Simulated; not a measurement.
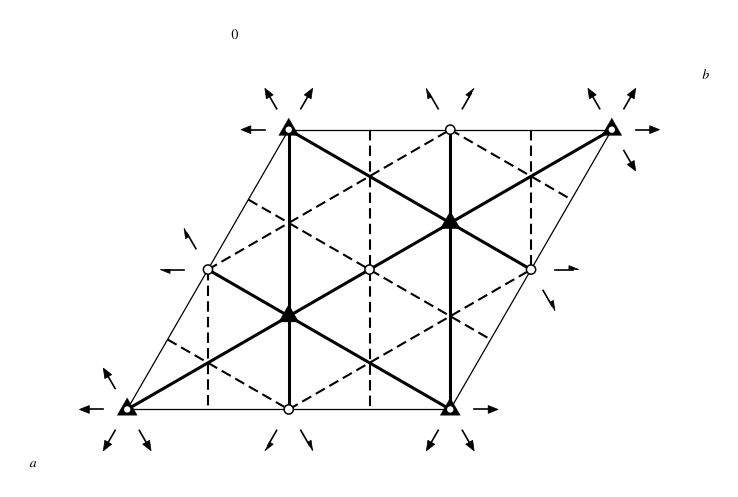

Symmetry elements of a space group, projected down c, computed from the operations of a computed or model structure of composition GeBr2, which need not be its known form.

Graphical symbols as in the International Tables (origin upper left, heights as fractions; handed screw axes are marked by their printed symbols).

**Give the Hermann–Mauguin symbol and number.**

P-3m1, No. 164; primitive trigonal (hexagonal lattice), point group -3m, 12 general positions a cell.

**List the elements shown.**

−3 axes along c at (0, 0); 3 axes along c at (1/3, 2/3), (2/3, 1/3); inversion centres at (0, 0), (0, 1/2), (1/2, 0), (1/2, 1/2); mirror planes holding c and [1 2 0] or [2 1 0] or [−1 1 0]; in-plane glide planes holding c and [1 2 0] or [2 1 0] or [−1 1 0]; 2 axes along [1 1 0] at height 0; 2 axes along a at height 0; 2 axes along b at height 0; 2₁ axes along [1 1 0] at height 0; 2₁ axes along a at height 0; 2₁ axes along b at height 0. Heights repeat every half period; positions are (a, b) fractions, modulo 1.

**Write the general positions (in any order).**

x, y, z
−x, −y, −z
−y, x−y, z
y, −x+y, −z
−x+y, −x, z
x−y, x, −z
y, x, −z
−y, −x, z
x−y, −y, −z
−x+y, y, z
−x, −x+y, −z
x, x−y, z

The calculation behind this (3 atoms in its input) took 1.8 min (wall time) on one thread (processor not recorded). Command: `dft run input.yaml --threads 1 --pin off --max-ram 3072MiB --backend cpu --events-out ev --progress --plain --runs-dir out`. The program was a development build.
